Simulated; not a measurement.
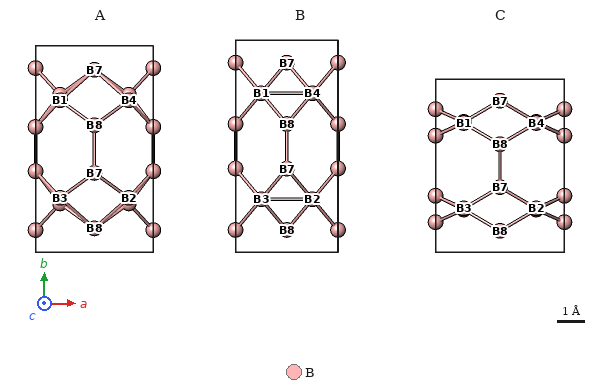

3 geometries from one relaxation of solid B (a generated structure, set up in Amm2) (coarse preliminary run), in shuffled order. A ball-and-stick model of the conventional cell (2 times the calculation's cell), seen along the c axis. Lengths and directions refer to the drawn axes.

Computed with DFT PBE, scalar-relativistic, plane waves, PAW. (plane-wave cutoff 420 eV; k-point mesh 4 × 6 × 6; occupations gaussian; smearing width 0.1 eV; no spin polarisation; cell and atoms relaxed; force threshold 0.04 eV/Å; at most 70 steps)

Question: Put them in the order of the run, from the start to the converged end.

Answer: C, A, B. They are steps 0, 5, 14, at +891 meV per atom, +173 meV per atom relative to the last. After 12 accepted moves (14 points after the start) the energy has fallen by 891 meV per atom. Largest force component: 3.8 eV/Å at the start, 0.0065 eV/Å at the end. The pressure goes from 21.38 to 0.07 GPa. At 2 points the geometry stayed and the basis and grid were re-selected for the new cell (energy shift of 7.8 meV per atom at most each time). The largest moves relative to the cell, 0.57 Å, are those of B atoms. The drawn cell changes as follows: a 4.831 → 3.841 Å (−20.5 %), b 6.488 → 7.944 Å (+22.4 %), c 4.482 → 3.910 Å (−12.8 %); the volume changes by −15.1 %. Near-neighbour distances that change, for instance: B–B 2.715 → 1.921 Å, B–B 2.514 → 1.789 Å, B–B 2.254 → 1.671 Å, B–B 2.241 → 1.955 Å. New near contacts form: B–B (2.25 → 1.67 Å), B–B (2.51 → 1.79 Å). Bond angles that change, for instance: B–B–B 115.8° → 64.9°, B–B–B 144.4° → 100.0°, B–B–B 147.9° → 122.5°. The space group (tolerance 0.01 Å) goes from Amm2 (No. 38) to Fmmm (No. 69). Cost: 99 s on 1 thread of Arm Neoverse V1, on a shared host, peak memory 0.35 GiB.
